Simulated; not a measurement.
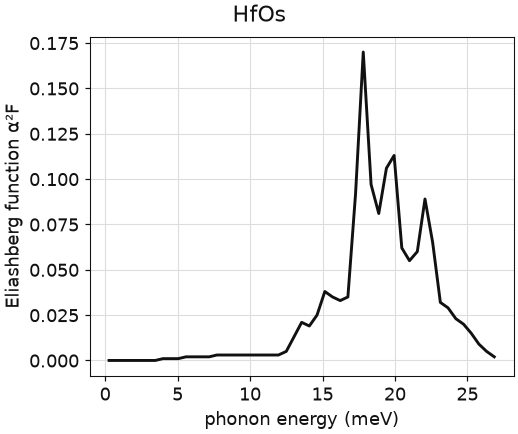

Caption: Eliashberg function α²F against phonon energy for HfOs, space group Pm-3m (No. 221) (cell built by us, not taken from a database).

The strongest peak lies near 17.8 meV, with others near 19.9 and 22.1 meV; the spectrum ends near 27.1 meV.

Computed with an electronic-structure code: plane-wave density functional theory, PAW datasets, Methfessel-Paxton smearing 0.2 eV: Eliashberg function alpha2F from a displaced supercell, averaged over each step of the axis. Level: PBEsol, no spin polarisation.

PAW set soft_2; wave cutoff 420 eV; k mesh 10×10×10; supercell (2, 2, 2); fine mesh 20×20×20.

Cell as given: a = 3.222 Å, b = 3.222 Å, c = 3.222 Å, α = 90.00°, β = 90.00°, γ = 90.00°; 2 atoms.

Caveats: no spin-orbit coupling, which matters for these elements; not converged in the fine mesh; small supercell, couplings not converged in it.

Input file:
```
crystal:
  lattice:
    - [3.2217272656, 0.0, 0.0]
    - [0.0, 3.2217272656, 0.0]
    - [0.0, 0.0, 3.2217272656]
  atoms:
    - { symbol: Hf, position: [0.0, 0.0, 0.0] }
    - { symbol: Os, position: [0.5, 0.5, 0.5] }
basis:
  ecutwfc: 420
  ecutrho_ratio: 4
kpoints:
  mp_grid: { grid: [10, 10, 10] }
hamiltonian:
  xc: pbesol
scf:
  occupations: { method: methfessel_paxton, width: 0.2 }
output: {}
phonons:
  supercell: [2, 2, 2]
  qpath:
    path:
      - [[0.0, 0.0, 0.0], [0.0, 0.5, 0.0], [0.5, 0.5, 0.0], [0.0, 0.0, 0.0], [0.5, 0.5, 0.5], [0.0, 0.5, 0.0]]
      - [[0.5, 0.5, 0.5], [0.5, 0.5, 0.0]]
    npoints: 6
  electrical_resistivity: { mesh: [20, 20, 20], temperatures: [50, 100, 200, 300, 500] }
  superconductivity: { mesh: [20, 20, 20], eliashberg_equations: false }
```

Launched with:
```bash
dft run input.yaml --threads 8 --pin off --max-ram 15360MiB --backend cpu --events-out ev --progress --plain --runs-dir out
```

The PBEsol phonon run behind this took 61 s of wall time on 8 threads of Arm Neoverse V2, with a peak memory of 3 GiB. The host was shared, so the time is rough. The program was a development build.
